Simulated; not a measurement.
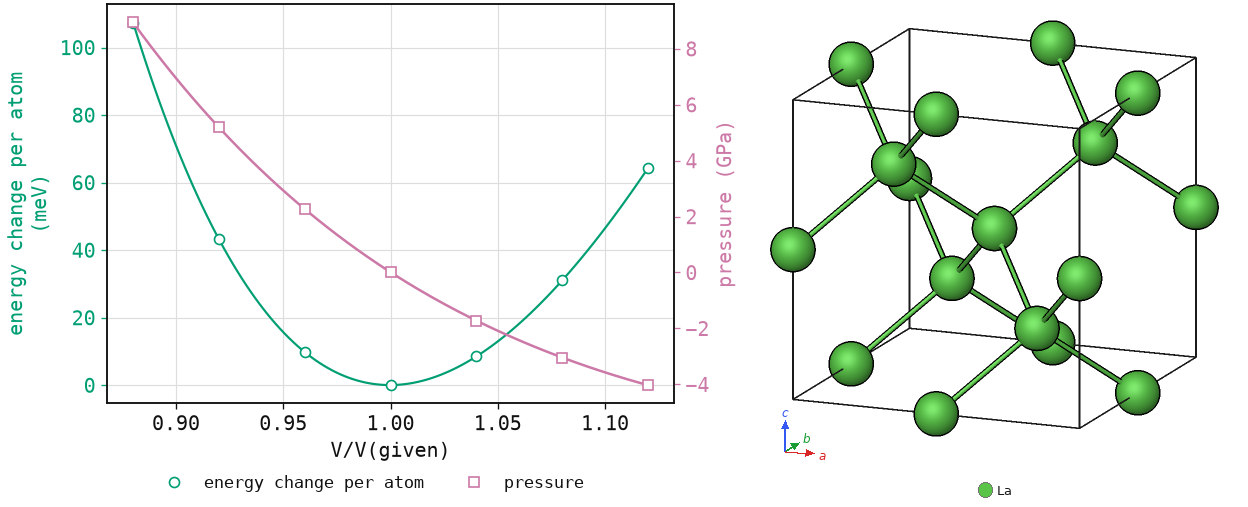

**Figure.** Energy change per atom and pressure against V/V(given) for La, space group Fd-3m (No. 227). The conventional cell is drawn beside the plot.

V(given) is 36.85 Å³/atom.

A third-order Birch–Murnaghan fit gives V0 = 36.83 Å³/atom, B0 = 49.4 GPa and B′ = 5.5. The energy change per atom is 107 meV at V/V(given) 0.88 and 64 meV at 1.12; the lowest computed point is at V/V(given) 1.00 (0 meV). The pressure falls from 8.94 GPa at V/V(given) 0.88 to −4.03 GPa at 1.12, and changes sign near 1.00.

Computed with an electronic-structure code: plane-wave DFT, scalar-relativistic PAW made under PBE with cores redone for the functional, no dispersion; the given relaxed cell is scaled uniformly, energy at zero smearing counts from the unscaled cell, pressure at the given Fermi-Dirac smearing is positive in compression. Level: r2SCAN, spin-polarised. The state reached is without moments.

- wave cutoff: 500 eV
- smearing width: 0.05 eV
- k mesh: 14×14×14

Cell as given: a = 4.706 Å, b = 4.706 Å, c = 4.706 Å, α = 60.00°, β = 60.00°, γ = 60.00°; 2 atoms.

Input of one of the runs behind the figure:
```
crystal:
  lattice:
    - [0.0, 3.2826165248, 3.2826165248]
    - [3.2826165248, 0.0, 3.2826165248]
    - [3.2826165248, 3.2826165248, 0.0]
  atoms:
    - { symbol: La, position: [0.125, 0.125, 0.125], spin: 1.0 }
    - { symbol: La, position: [0.875, 0.875, 0.875], spin: 1.0 }
hamiltonian:
  xc: r2scan
  pseudopotentials:
    kind: paw
    paw:
      La: "pseudopotentials/La.paw"
basis:
  ecutwfc: 500
  fft_grid_basis: typed
kpoints:
  mp_grid: { grid: [14, 14, 14], shift: [0, 0, 0] }
magnetization:
  spin_polarized: true
scf:
  occupations: { method: fermi_dirac, width: 0.05 }
output:
  stress: true
```

Time and hardware: 7 timed runs behind this (r2SCAN equation of state; inputs of 2 atoms) needed 14 to 18 s of wall time each (median 16 s), on 2 threads of Arm Neoverse V2. Launch command: `dft run input.yaml --threads 2 --pin off --max-ram 6144MiB --backend cpu --events-out ev --progress --plain --runs-dir out`. The hosts were shared, so the times are rough. The program was a development build.
